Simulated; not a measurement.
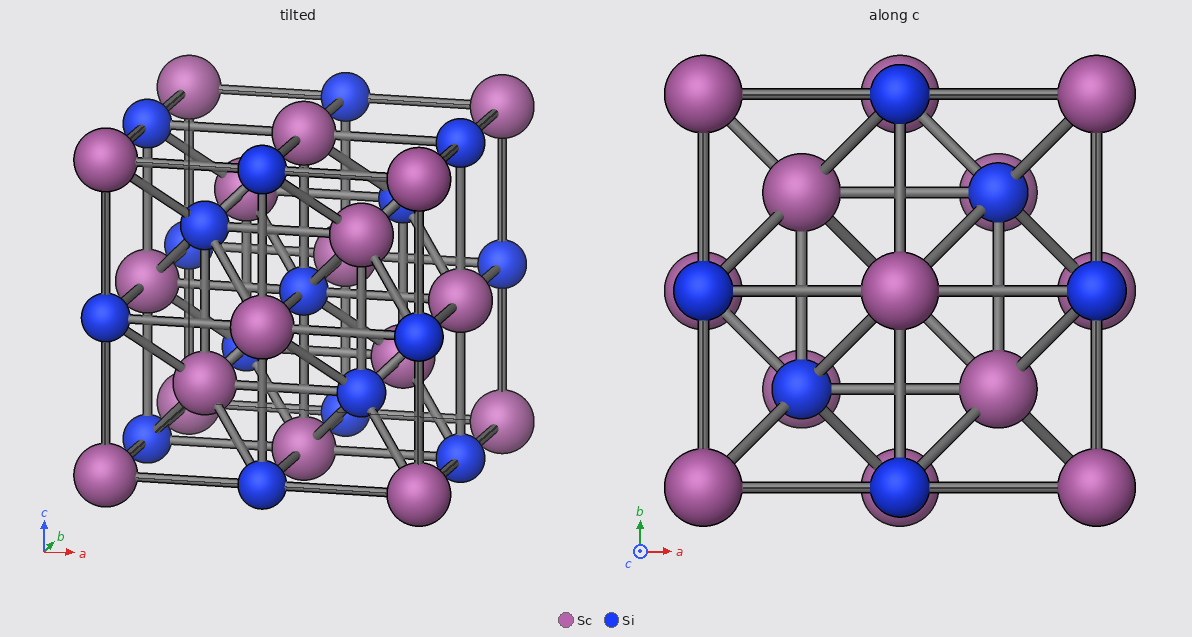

Crystal structure, ball-and-stick style, seen slightly off an axis and along the c axis. The frame is the conventional unit cell; atoms at its boundary are shown with their periodic copies. Cell: a = 6.59 Å, b = 6.59 Å, c = 6.59 Å, α = 90.00°, β = 90.00°, γ = 90.00°.

Source of the structure: a random cell made by a generator, so it need not be a real form of the compound. Earlier steps of the study may have refined or changed the cell and positions. It was run through an electronic-structure code as a DFT input.

Question: Caption:

Answer: Its composition is ScSi. Its lattice is face-centred cubic, its space group Fd-3m (No. 227). One cell contains 8 Sc, 8 Si, 16 atoms in all. Each Si atom is coordinated by ten Sc at about 2.9 to 3.3 Å. The bonds build a three-dimensional framework.

Setup: unnamed code, DFT PBE, scalar-relativistic, plane waves, PAW; wavefunction cutoff 420 eV, k-points about 0.14 Å⁻¹ apart, Gaussian smearing of 0.1 eV, no spin polarisation.

Question: What is the band gap, if any?

Answer: No gap: in this calculation bands cross the Fermi level.

Question: Predict the Bader charges.

Answer: Sc +1.12 e; Si -1.12 e.

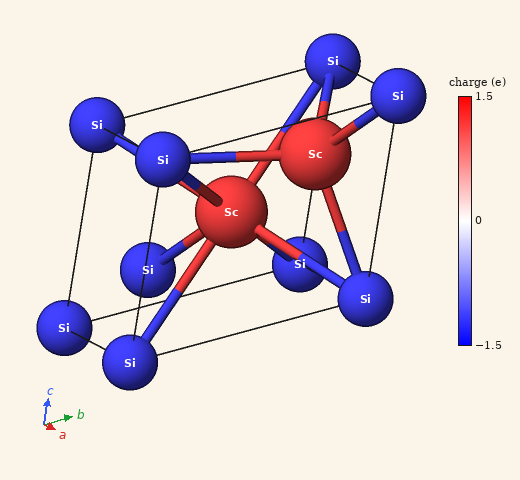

The atoms coloured by those charges. The run's cell of 4 atoms is drawn, so axes and origin can differ from the first picture.

Question: Are forces and stress small enough to call this relaxed?

Answer: Yes. All forces vanish to within 0.01 eV/Å. The pressure is 0.0 GPa, close to zero.

Timing: the PBE single point behind this (4 atoms in its input) took 33 s on one thread of Arm Neoverse V2, with a peak memory of 0.4 GiB. The command was `dft run input.yaml --threads 1 --pin off --max-ram 2048MiB --backend cpu --events-out ev --progress --plain --runs-dir out`. The host was shared, and the program was a development build.
